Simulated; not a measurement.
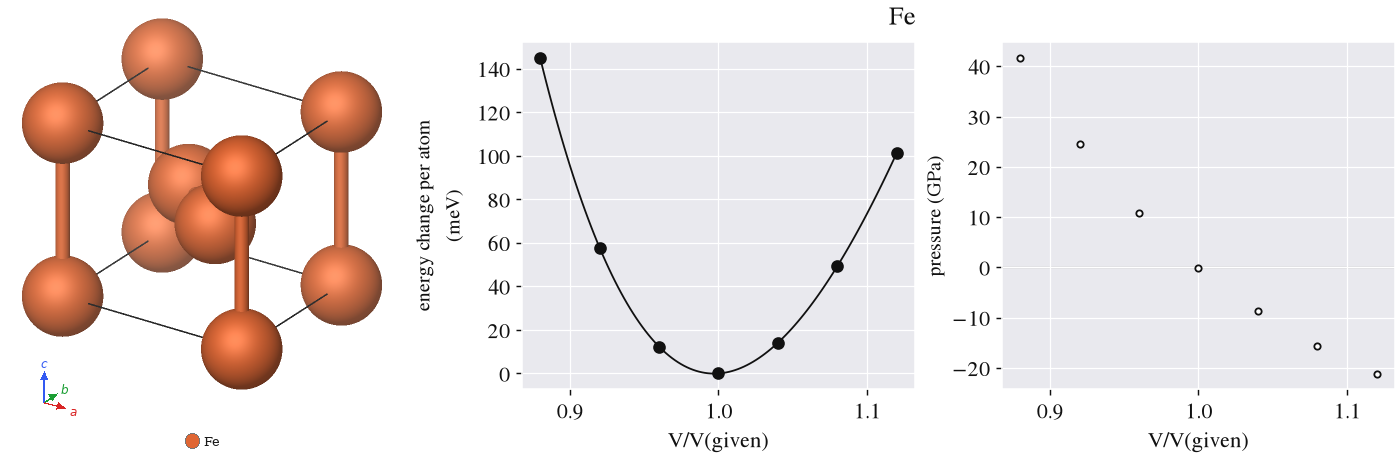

Plotted: energy change per atom and pressure against V/V(given) for Fe, space group P6/mmm (No. 191). The conventional cell is drawn beside the plot.

The given structure:
```yaml
crystal:
  lattice:
    - [3.90613, 0.00000, 0.00000]
    - [-1.95307, 3.38281, 0.00000]
    - [0.00000, 0.00000, 2.46406]
  atoms:
    - { symbol: Fe, position: [0.00000, 0.00000, 0.00000] }
    - { symbol: Fe, position: [0.33333, 0.66667, 0.50000] }
    - { symbol: Fe, position: [0.66667, 0.33333, 0.50000] }
```

Computed with an electronic-structure code: plane-wave DFT, scalar-relativistic PAW made under PBE with cores redone for the functional, no dispersion; the given relaxed cell is scaled uniformly, energy at zero smearing counts from the unscaled cell, pressure at the given Fermi-Dirac smearing is positive in compression. Level: BLYP, no spin polarisation.

```
       setting     value
   wave cutoff    420 eV
smearing width    0.1 eV
        k mesh  11×11×14
```

V(given) is 10.85 Å³/atom.

Q: How stiff is the solid, and where is its volume at rest?

A: A third-order Birch–Murnaghan fit gives V0 = 10.82 Å³/atom, B0 = 246 GPa and B′ = 4.6.

Q: What does the pressure do across the range?

A: It falls from 41.72 GPa at V/V(given) 0.88 to −21.13 GPa at 1.12, and changes sign near 1.00.

Limits of the calculation: held non-magnetic: a magnetic state may lie lower.

The computed values:

| V/V(given) | energy change per atom (meV) | pressure (GPa) |
| --- | --- | --- |
| 0.88 | 145 | 41.72 |
| 0.92 | 58 | 24.55 |
| 0.96 | 12 | 10.87 |
| 1.00 | 0 | −0.03 |
| 1.04 | 14 | −8.73 |
| 1.08 | 49 | −15.64 |
| 1.12 | 101 | −21.13 |

Time and hardware: 7 timed runs behind this (BLYP equation of state; inputs of 3 atoms) needed 4.1 to 6.4 s of wall time each (median 5.5 s), on 2 threads (processor not recorded). The program was a development build.
